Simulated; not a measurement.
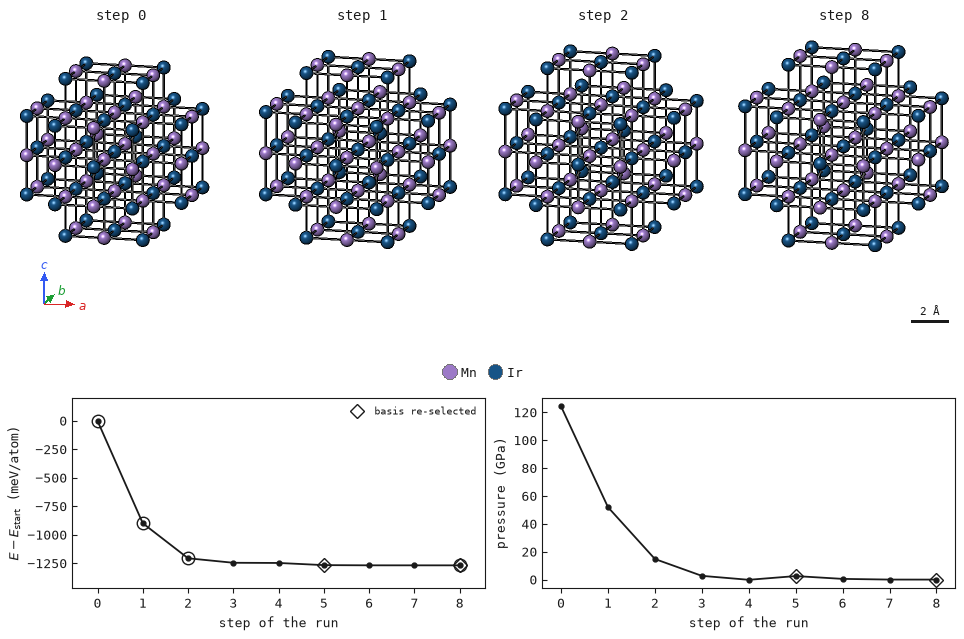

Frames of a relaxation of a crystal of MnIr (a generated structure, set up in Fm-3m) (coarse preliminary run), marked on the history of the run. A ball-and-stick model of the conventional cell (4 times the calculation's cell), seen slightly off an axis. Lengths and directions refer to the drawn axes.

Theory: DFT PBE, scalar-relativistic, plane waves, PAW.

The input:
```yaml
crystal:
  lattice:
    - [0.0, 2.222732, 2.222732]
    - [2.222732, 0.0, 2.222732]
    - [2.222732, 2.222732, 0.0]
  atoms:
    - { symbol: Mn, position: [0.0, 0.0, 0.0], spin: 4.0 }
    - { symbol: Ir, position: [0.5, 0.5, 0.5] }
basis:
  ecutwfc: 420
kpoints:
  mp_grid: { grid: [6, 6, 6] }
hamiltonian:
  xc: pbe
scf:
  occupations: { method: gaussian, width: 0.1 }
  lower_state_search: "off"
output:
  forces: true
  stress: true
  eigenvalues: true
  populations: true
magnetization:
  spin_polarized: true
relax:
  adjacent_minimum: "off"
  f_tol: 0.04
  max_steps: 70
  cell: { stress_tol: 0.4 }
```

Command:
```bash
dft run input.yaml --threads 1 --pin off --max-ram 2560MiB --backend cpu --events-out ev --progress --plain --runs-dir out
```

### What happens along the run?

The atoms keep their places relative to the cell (all moves are under 0.005 Å). The drawn cell changes as follows: a = b = c 4.445 → 4.979 Å (+12.0 %); the volume changes by +40.5 %. Among the contacts that change: Mn1–Ir2 2.223 → 2.489 Å. The space group stays Fm-3m (No. 225). After 6 accepted moves (8 points after the start) the energy has fallen by 1267 meV per atom. All forces vanish by symmetry, so only the cell relaxes. The pressure goes from 124.33 to 0.09 GPa. At 2 points the geometry stayed and the basis and grid were re-selected for the new cell (energy shift of 18.9 meV per atom at most each time). Energy changes below include the shifts from bases selected anew. From step 0 to 1: volume +15.3 %, energy −898 meV per atom. From step 1 to 2: volume +12.4 %, energy −307 meV per atom. From step 2 to 8: volume +8.4 %, energy −62.0 meV per atom.

```csv
step,"E − E(0), meV/atom","pressure, GPa","volume, Å³/atom",note
0,0.00,124.33,10.981,
1,-898.42,52.03,12.667,
2,-1205.30,14.85,14.234,
3,-1244.73,2.78,14.973,
4,-1246.32,-0.06,15.176,
5,-1265.27,2.62,15.176,"same geometry, new basis"
6,-1267.10,0.60,15.371,
7,-1267.20,0.11,15.426,
8,-1267.30,0.09,15.426,"same geometry, new basis"
```

The PBE cell relaxation behind this (2 atoms in its input) took 7.4 s of wall time on one thread of Intel Xeon 6975P-C (Granite Rapids), with a peak memory of 0.34 GiB. The host was shared with other jobs. The program was a development build.
